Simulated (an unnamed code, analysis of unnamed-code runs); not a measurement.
**A hop of O in SnO2 (P4_2/mnm), charge +2**

Wanted: path and barrier of a jump of O in SnO2 (P4_2/mnm) at charge +2. The case: V_O hop (2.6 Å), in a cell of 96 host atoms with 1 O taken out.

Calculated with the unnamed code; plane-wave PAW DFT, PBEsol; nudged elastic band between two relaxed defect structures at fixed charge in a uniform background.

## Step 1: The starting structure

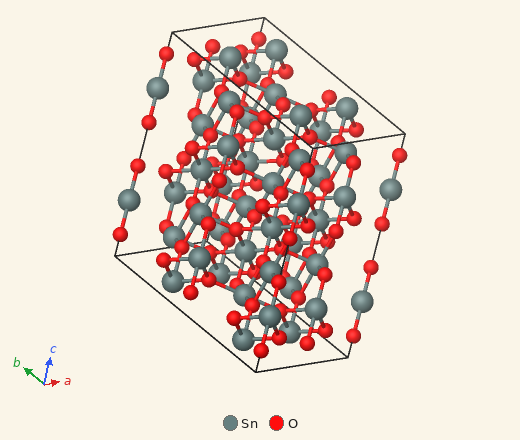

The cell as given, from a free direction (tin teal, oxygen red). Some periodic images of atoms are drawn too.

The cell holds 95 atoms: 32 Sn and 63 O. Cell: a = 11.499 Å, b = 11.499 Å, c = 13.487 Å, α = 54.1°, β = 54.1°, γ = 71.8°. It derives from SnO2 (space group P4_2/mnm). Nearest the centre at fractional (0.500, 0.500, 0.250): O81 at 1.31 Å, Sn2 at 1.61 Å, Sn73 at 1.61 Å, O54 at 2.62 Å, O32 at 2.62 Å, O31 at 2.62 Å, O53 at 2.62 Å, Sn86 at 3.37 Å. The cell carries charge +2.

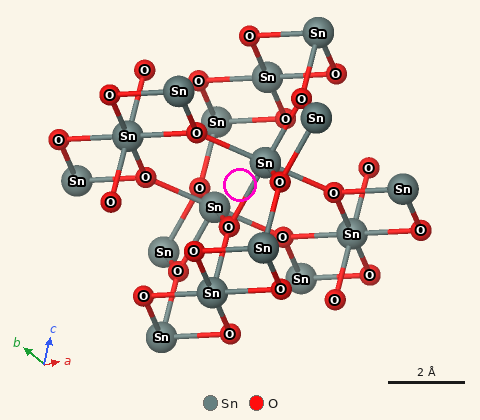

The atoms within 5 Å of the centre. A ring marks the middle of the ideal hop wherever no atom is near it.

The cell's shortest repeat is 11.5 Å.

## Step 2: Relaxation of the start point, charge +2

The ends come first: from an unrelaxed start the top is counted from too high an energy, and the barrier comes out too low. Small random displacements break the symmetry of the ideal sites, so that the defect can distort if it gains by it. The charge of +2 is set by the electron count, and a uniform background keeps the cell neutral.

File qp2_c96k1s.start/input.yaml:

```yaml
crystal:
  lattice:
    - [0.0, 9.53680102, 6.42485701]
    - [9.53680102, 0.0, 6.42485701]
    - [9.53680102, 9.53680102, 0.0]
  atoms:
    - { symbol: Sn, position: [0.125, 0.125, 0.125] }
    - { symbol: Sn, position: [0.375, 0.375, 0.375] }
[... 1 atom line left out ...]
    - { symbol: Sn, position: [0.25, 0.25, 0.25] }
[... 1 atom line left out ...]
    - { symbol: O, position: [0.27812708, 0.47187292, 0.125] }
[... 1 atom line left out ...]
    - { symbol: O, position: [0.47187292, 0.27812708, 0.125] }
[... 1 atom line left out ...]
    - { symbol: O, position: [0.25, 0.25, 0.40312708] }
[... 2 atom lines left out ...]
    - { symbol: Sn, position: [0.125, 0.125, 0.625] }
[... 2 atom lines left out ...]
    - { symbol: Sn, position: [0.25, 0.25, 0.75] }
[... 1 atom line left out ...]
    - { symbol: O, position: [0.27812708, 0.47187292, 0.625] }
[... 1 atom line left out ...]
    - { symbol: O, position: [0.47187292, 0.27812708, 0.625] }
[... 3 atom lines left out ...]
    - { symbol: O, position: [0.25, 0.25, 0.59687292] }
[... 1 atom line left out ...]
    - { symbol: Sn, position: [0.375, 0.875, 0.375] }
    - { symbol: Sn, position: [0.0, 0.5, 0.0] }
    - { symbol: Sn, position: [0.25, 0.75, 0.25] }
    - { symbol: O, position: [0.02812708, 0.72187292, 0.375] }
    - { symbol: O, position: [0.27812708, 0.97187292, 0.125] }
    - { symbol: O, position: [0.22187292, 0.52812708, 0.375] }
    - { symbol: O, position: [0.47187292, 0.77812708, 0.125] }
[... 1 atom line left out ...]
    - { symbol: O, position: [0.25, 0.75, 0.40312708] }
[... 1 atom line left out ...]
    - { symbol: O, position: [0.25, 0.75, 0.09687292] }
    - { symbol: Sn, position: [0.125, 0.625, 0.625] }
[... 1 atom line left out ...]
    - { symbol: Sn, position: [0.0, 0.5, 0.5] }
[... 10 atom lines left out ...]
    - { symbol: Sn, position: [0.875, 0.375, 0.375] }
    - { symbol: Sn, position: [0.5, 0.0, 0.0] }
    - { symbol: Sn, position: [0.75, 0.25, 0.25] }
    - { symbol: O, position: [0.52812708, 0.22187292, 0.375] }
    - { symbol: O, position: [0.77812708, 0.47187292, 0.125] }
    - { symbol: O, position: [0.72187292, 0.02812708, 0.375] }
    - { symbol: O, position: [0.97187292, 0.27812708, 0.125] }
[... 1 atom line left out ...]
    - { symbol: O, position: [0.75, 0.25, 0.40312708] }
[... 1 atom line left out ...]
    - { symbol: O, position: [0.75, 0.25, 0.09687292] }
    - { symbol: Sn, position: [0.625, 0.125, 0.625] }
[... 1 atom line left out ...]
    - { symbol: Sn, position: [0.5, 0.0, 0.5] }
[... 9 atom lines left out ...]
    - { symbol: Sn, position: [0.625, 0.625, 0.125] }
[... 1 atom line left out ...]
    - { symbol: Sn, position: [0.5, 0.5, 0.0] }
    - { symbol: Sn, position: [0.75, 0.75, 0.25] }
    - { symbol: O, position: [0.52812708, 0.72187292, 0.375] }
[... 1 atom line left out ...]
    - { symbol: O, position: [0.72187292, 0.52812708, 0.375] }
[... 1 atom line left out ...]
    - { symbol: O, position: [0.5, 0.5, 0.15312708] }
[... 1 atom line left out ...]
    - { symbol: O, position: [0.75, 0.75, 0.09687292] }
[... 1 atom line left out ...]
    - { symbol: Sn, position: [0.875, 0.875, 0.875] }
    - { symbol: Sn, position: [0.5, 0.5, 0.5] }
    - { symbol: Sn, position: [0.75, 0.75, 0.75] }
    - { symbol: O, position: [0.52812708, 0.72187292, 0.875] }
[... 1 atom line left out ...]
    - { symbol: O, position: [0.72187292, 0.52812708, 0.875] }
[... 2 atom lines left out ...]
    - { symbol: O, position: [0.75, 0.75, 0.90312708] }
[... 1 atom line left out ...]
    - { symbol: O, position: [0.75, 0.75, 0.59687292] }
total_charge: 2
basis:
  ecutwfc: 420
  xc_grid: 2
hamiltonian:
  xc: pbesol
kpoints:
  mp_grid: { grid: [1, 1, 1], shift: [0.25, 0.25, 0.25] }
scf:
  occupations: { method: fixed }
  max_iter: 150
output:
  forces: true
relax:
  f_tol: 0.02
  max_steps: 70
  random_displacement: { amplitude: 0.03, seed: 1949 }
```

Started as:

```console
> dft run input.yaml --threads 32 --pin off --max-ram 84787MiB --backend cuda --events-out ev --progress --plain --runs-dir out --max-vram 78GiB
```

Numbers of over 12 decimals in the logs are rounded to 6 here.

Log:

```text
[...]
Engine: dft, aarch64-unknown-linux-gnu
[...]
Pseudopotential: Sn, paw, valence charge 14, recommended cutoff 420 eV (normal), Sn.paw
Pseudopotential: O, paw, valence charge 6, recommended cutoff 420 eV (normal), O.paw
Functional definition: PBEsol
[...]
Crystal: 95 atoms, lattice volume = 1168.689 Å³
Basis set: ecut = 420 eV, 22837 PW (Γ), exchange–correlation on 160×160×192 points (8 copies of the dense FFT grid, shifted against one another)
Bands: 507, of which v1, the nominal top of the filled ones, is band 412 counted from 1 (411 counted from 0)
[...]
k-points: 1
[...]
Functional: x = pbesol(κ = 0.804, μ = 0.123457), c = pbesol(β = 0.046)
[...]
SCF 1 converged in 17 iterations: F = -225744.742263 eV  dr2 = 8.53e-7
[...]
relax step   1: F+E_penalty+E_count = -225744.74226287 eV  Δ(F+E_penalty+E_count) = +0.000e0 eV  max|allowed force component| = 3.675e0 eV/Å  Δτ_max = 0.0000 Å  (17 SCF iters, dr2 threshold 1.00e-5 eV [...]
[...]
SCF iter   2: F=—  HF=-225746.929741 eV  |F-HF|=—  |Δ(HF+E_count)|=   4.18e-1  Δρ=5.40e-3  dr2=1.82e-1  ethr=1.49e-4  ⟨swp⟩=3.0  Hψ=832  notcnv=0  defer=93
[...]
SCF iter   7: F=-225746.868230 eV  HF=-225746.868226 eV  |F-HF|=3.98e-6  |Δ(HF+E_count)|=   1.42e-6  Δρ=3.67e-5  dr2=1.78e-5  ethr=1.21e-8  ⟨swp⟩=2.0  Hψ=1493  notcnv=0
SCF 2 converged in 7 iterations: F = -225746.868230 eV  dr2 = 1.78e-5
[...]
SCF 5 converged in 6 iterations: F = -225747.189914 eV  dr2 = 6.87e-8
relax step   5: F+E_penalty+E_count = -225747.18991406 eV  Δ(F+E_penalty+E_count) = -3.513e-4 eV  max|allowed force component| = 2.839e-3 eV/Å  Δτ_max = 0.0042 Å  (6 SCF iters, accepted)
SCF converged after 6 iterations
[...]
```

The job ended after 4.5 s (1 × NVIDIA GB200 with 32 threads of Arm Neoverse V2, shared host; peak memory 1.4 GiB).

The steps of the relaxation:

```csv
step,energy less that of the first step (eV),largest force component (eV/Å)
1,0.0000,3.6755
2,-2.1260,0.7280
3,-2.4327,0.1645
4,-2.4473,0.0260
5,-2.4477,0.0028
```

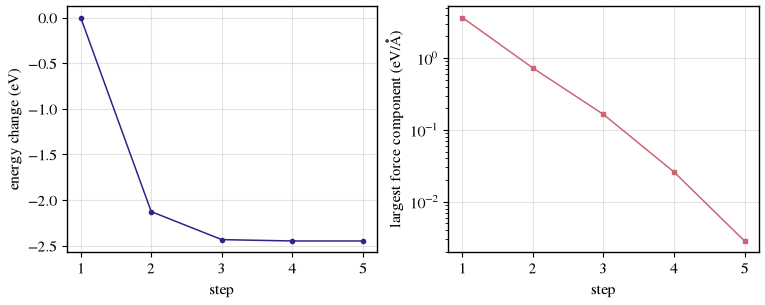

Energy and largest force along the relaxation.

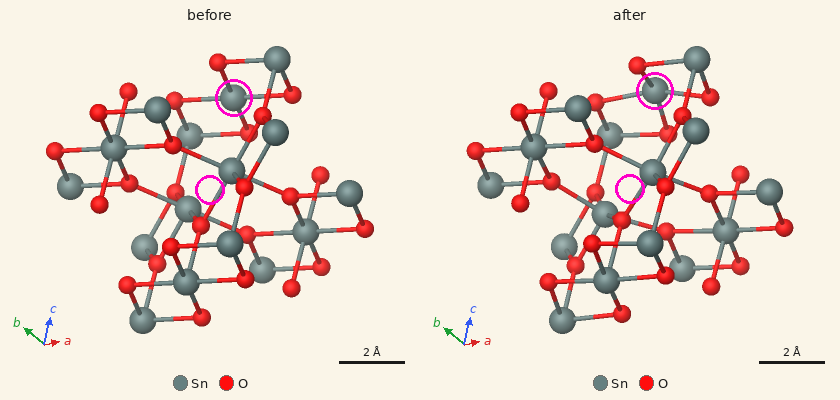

Before and after: the atoms that start within 5 Å of the centre. Sn86, which moves most, is ringed if it is among them. A ring with no atom in it marks the middle of the ideal hop.

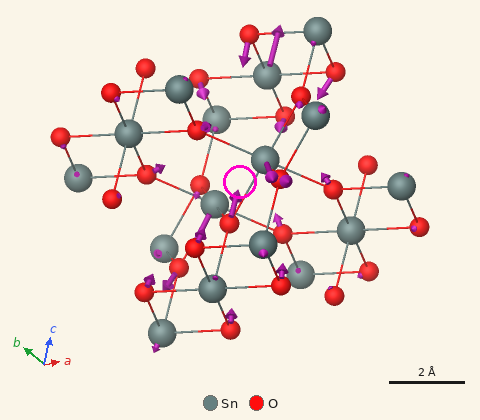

Displacements in the relaxation from the typed sites near the centre, exaggerated, the mean shift taken out; the longest in the cell stands for 0.23 Å. A ring marks the middle of the ideal hop wherever no atom is near it.

The atoms that moved most (Å, from the sites as typed, ahead of the random displacement, the mean shift of all atoms taken out):

```csv
atom,dx,dy,dz,length
Sn86,0.164,0.164,0.000,0.232
Sn2,-0.116,-0.116,-0.157,0.227
Sn73,-0.113,-0.113,0.157,0.224
O81,0.109,0.109,0.000,0.154
O10,-0.044,-0.043,-0.111,0.127
O93,-0.042,-0.042,0.109,0.124
O20,-0.059,-0.094,0.053,0.123
O18,-0.094,-0.059,0.053,0.123
```

Neighbours of O81 at the end:

```
atom  distance (Å)
 Sn2         2.022
Sn73         2.022
Sn75         2.200
 O32         2.837
 O54         2.837
 O31         2.837
 O53         2.837
  O6         2.974
 O90         2.974
 O88         2.974
  O8         2.974
```

Numbers from this step:

```yaml
free_energy: -225747.1899 eV
r_m_s_move_of_the_farther_half_of_the_atoms: 0.03401 Å
largest_move_from_the_ideal_geometry_of_this_structure_a_common_shift_of_the_far_atoms_taken_out: 0.2321 Å
```

The relaxation gained 2.448 eV and ended with a largest force component of 0.0028 eV/Å.

## Step 3: Relaxation of the end point, charge +2

The end point is relaxed in the same cell and settings, so that the two energies compare. Atoms more than 3.2 Å from the middle of the hop start where the first relaxation left them, the nearer ones on or close to their ideal places, with small random displacements.

File qp2_c96k1s.end/input.yaml:

```yaml
crystal:
  lattice:
    - [0.0, 9.53680102, 6.42485701]
    - [9.53680102, 0.0, 6.42485701]
    - [9.53680102, 9.53680102, 0.0]
  atoms:
    - { symbol: Sn, position: [0.1248471, 0.12485626, 0.12192905] }
    - { symbol: Sn, position: [0.375, 0.375, 0.375] }
[... 21 atom lines left out ...]
    - { symbol: O, position: [0.2494009, 0.24945537, 0.59431472] }
[... 3 atom lines left out ...]
    - { symbol: Sn, position: [0.24920893, 0.75079062, 0.24969403] }
[... 2 atom lines left out ...]
    - { symbol: O, position: [0.22187292, 0.52812708, 0.375] }
    - { symbol: O, position: [0.47187292, 0.77812708, 0.125] }
[... 19 atom lines left out ...]
    - { symbol: Sn, position: [0.7507867, 0.24920363, 0.24968909] }
    - { symbol: O, position: [0.52812708, 0.22187292, 0.375] }
    - { symbol: O, position: [0.77812708, 0.47187292, 0.125] }
[... 18 atom lines left out ...]
    - { symbol: Sn, position: [0.625, 0.625, 0.125] }
[... 1 atom line left out ...]
    - { symbol: Sn, position: [0.49998247, 0.50000393, 0.00120729] }
[... 5 atom lines left out ...]
    - { symbol: O, position: [0.5, 0.5, 0.347014] }
[... 1 atom line left out ...]
    - { symbol: O, position: [0.75055681, 0.75060943, 0.09333557] }
[... 11 atom lines left out ...]
    - { symbol: O, position: [0.75220702, 0.75227409, 0.59374558] }
total_charge: 2
basis:
  ecutwfc: 420
  xc_grid: 2
hamiltonian:
  xc: pbesol
kpoints:
  mp_grid: { grid: [1, 1, 1], shift: [0.25, 0.25, 0.25] }
scf:
  occupations: { method: fixed }
  max_iter: 150
output:
  forces: true
relax:
  f_tol: 0.02
  max_steps: 70
  random_displacement: { amplitude: 0.01, seed: 1949 }
```

Log:

```text
[...]
Crystal: 95 atoms, lattice volume = 1168.689 Å³
Basis set: ecut = 420 eV, 22837 PW (Γ), exchange–correlation on 160×160×192 points (8 copies of the dense FFT grid, shifted against one another)
Bands: 507, of which v1, the nominal top of the filled ones, is band 412 counted from 1 (411 counted from 0)
[...]
k-points: 1
[...]
SCF iter   2: F=—  HF=-225745.115083 eV  |F-HF|=—  |Δ(HF+E_count)|=   8.84e-1  Δρ=4.56e-3  dr2=4.72e-1  ethr=4.37e-4  ⟨swp⟩=2.0  Hψ=704  notcnv=0  defer=93
[...]
SCF 1 converged in 9 iterations: F = -225744.987672 eV  dr2 = 3.63e-6
[...]
relax step   1: F+E_penalty+E_count = -225744.98767243 eV  Δ(F+E_penalty+E_count) = +0.000e0 eV  max|allowed force component| = 2.939e0 eV/Å  Δτ_max = 0.0000 Å  (9 SCF iters, dr2 threshold 1.00e-5 eV, [...]
[...]
SCF 5 converged in 7 iterations: F = -225747.189846 eV  dr2 = 1.28e-8
relax step   5: F+E_penalty+E_count = -225747.18984558 eV  Δ(F+E_penalty+E_count) = -7.405e-4 eV  max|allowed force component| = 1.337e-2 eV/Å  Δτ_max = 0.0059 Å  (7 SCF iters, accepted)
SCF converged after 7 iterations
[...]
```

Run time: 5.7 s. Hardware: 1 × NVIDIA GB200 with 32 threads; peak memory 1.4 GiB.

The steps of the relaxation:

```csv
step,energy less that of the first step (eV),largest force component (eV/Å)
1,0.0000,2.9390
2,-1.8866,0.8683
3,-2.1306,0.4813
4,-2.2014,0.0435
5,-2.2022,0.0134
```

The atoms that moved most (Å, from the sites as typed, ahead of the random displacement):

```csv
atom,dx,dy,dz,length
Sn75,-0.179,-0.179,0.000,0.253
Sn86,-0.178,-0.178,0.000,0.252
Sn73,0.113,0.113,0.157,0.224
Sn2,0.110,0.110,-0.156,0.220
O94,-0.119,-0.118,0.000,0.168
O92,-0.118,-0.118,0.000,0.167
O81,-0.112,-0.112,-0.001,0.158
O83,0.069,0.070,0.103,0.142
```

Neighbours of O81 at the end:

```csv
atom,distance (Å)
Sn73,2.023
Sn2,2.023
Sn86,2.198
O31,2.837
O53,2.837
O54,2.838
O32,2.838
O77,2.973
O18,2.973
O20,2.973
O79,2.973
```

This step gave:

- free energy: -225747.1898 eV
- r.m.s. move of the farther half of the atoms: 0.03420 Å
- largest move from the ideal geometry of this structure, a common shift of the far atoms taken out: 0.2379 Å

The relaxation gained 2.202 eV and ended with a largest force component of 0.013 eV/Å. The end lies within 1 meV of the start.

(Continued in part 2 of 2.)

[Logs are printed without paths, hosts, clocks, repeated set-up lines and the standing remarks that a program may print on its own settings, such as how far it seeks lower states.]

[Hosts, paths, dates, database ids (printed as entryN), source tags and the programs' standing remarks are cut or masked in the printed files.]
